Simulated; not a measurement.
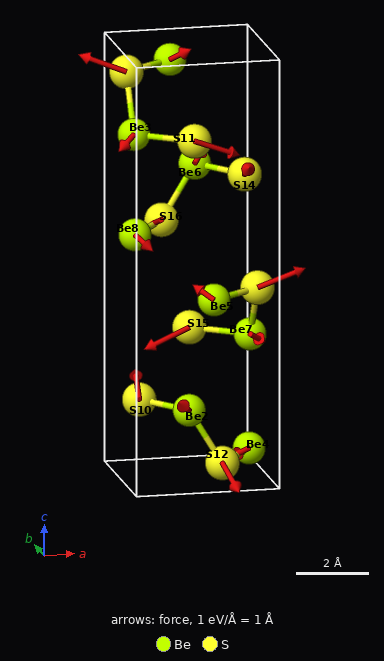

Starting geometry of solid BeS (a generated structure, set up in P4_32_12) (coarse preliminary run) with the computed forces as red arrows. Style: ball-and-stick. Shown: the cell of the calculation, slightly off an axis.

Computed with DFT PBE, scalar-relativistic, plane waves, PAW. Set-up: plane-wave cutoff 420 eV; k-point mesh 4 × 4 × 2; occupations gaussian; smearing width 0.1 eV; no spin polarisation; cell and atoms relaxed; force threshold 0.04 eV/Å; at most 70 steps.

Is this structure relaxed? If not, where do the atoms go?

It isn't relaxed: the largest force vector, on S atoms, is 1.48 eV/Å. The final displacements have little in common with the starting forces (cosine between the two patterns 0.17). The largest moves relative to the cell, 0.29 Å, are those of S atoms. By element the largest moves are S 0.29 Å, Be 0.27 Å. The drawn cell changes as follows: a = b 4.124 → 4.396 Å (+6.6 %), c 12.462 → 13.977 Å (+12.2 %); the volume changes by +27.5 %. Among the contacts that change: Be–S 1.851 → 2.039 Å, Be–S 1.864 → 2.026 Å. Among the angles between lasting bonds that change: Be–S–Be 119.4° → 129.1°, Be–S–Be 107.8° → 99.2°, S–Be–S 107.8° → 113.7°. The space group stays P4_32_12 (No. 96). The energy falls by 385 meV per atom in 4 accepted moves (5 points after the start). The largest force component goes from 1.4 to 0.02 eV/Å. Pressure: 32.38 GPa at the start and −0.06 GPa at the end. At 1 point the geometry stayed and the basis and grid were re-selected for the new cell (energy shift of 1.1 meV per atom at most each time).

The PBE cell relaxation behind this (16 atoms in its input) took 68 s of wall time on one thread of Arm Neoverse V1, with a peak memory of 0.44 GiB. Launch command: `dft run input.yaml --threads 1 --pin off --max-ram 2560MiB --backend cpu --events-out ev --progress --plain --runs-dir out`. The host was shared with other jobs. The program was a development build.
